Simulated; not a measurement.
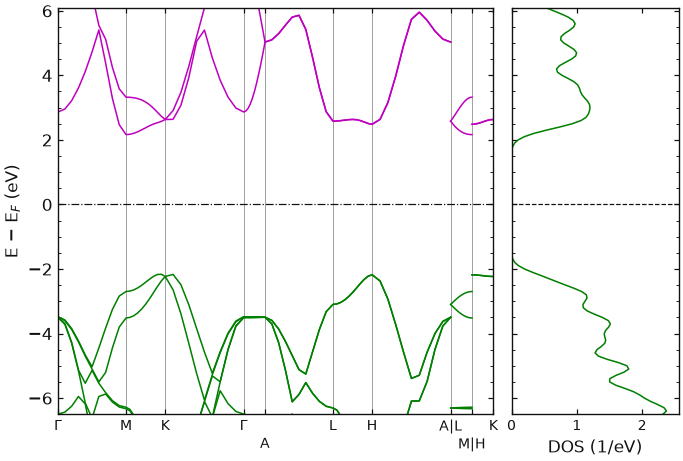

Band structure and density of states. Energies are counted from the Fermi level. The DOS curve is built from the levels of the k mesh with Gaussians 0.55 eV wide, which also blur the band edges; ripples of that width can come from the mesh.

### What lattice type does the k path imply?

A hexagonal (primitive) lattice: the path Γ–M–K–Γ–A–L–H–A|L–M|H–K runs through the special points of its Brillouin zone.

Structure: layered hexagonal BN, space group P6_3/mmc (No. 194), 4 atoms in the cell, relaxed with r2SCAN; a = 2.501 Å, c = 6.893 Å (hexagonal axes).

PBE, built-in PAW set, no spin polarisation, no spin-orbit coupling, 12×12×4 k mesh, 420 eV cutoff, Fermi-Dirac smearing of 0.02 eV.

### Is there a gap? Give its size, its kind and where the band edges lie.

An insulator. The gap along this path is 4.33 eV and indirect, from the valence-band top between M and K to the conduction-band bottom at M; the smallest direct gap is 4.67 eV, at H. At H the top valence band lies only 0.02 eV lower.

### How much do the top valence band and the lowest conduction band disperse along the path?

The top valence band spans 3.2 eV and the lowest conduction band 3.8 eV.

### What are the direct gaps at H, A and M?

The direct gaps are 4.67 eV at H, 8.53 eV at A and 4.86 eV at M.

LDA, GGA and most meta-GGA functionals understate gaps. The cell is at 4 GPa in this functional.

The PBE band structure behind this (4 atoms in its input) took 5.4 s of wall time on 2 threads of Intel Xeon at 2.5 GHz (Skylake/Cascade Lake), with a peak memory of 0.34 GiB. The command was `dft run input.yaml --threads 2 --pin off --max-ram 2211MiB --backend cpu --events-out ev --progress --plain --runs-dir out`. The host was shared with other jobs. The program was a development build.
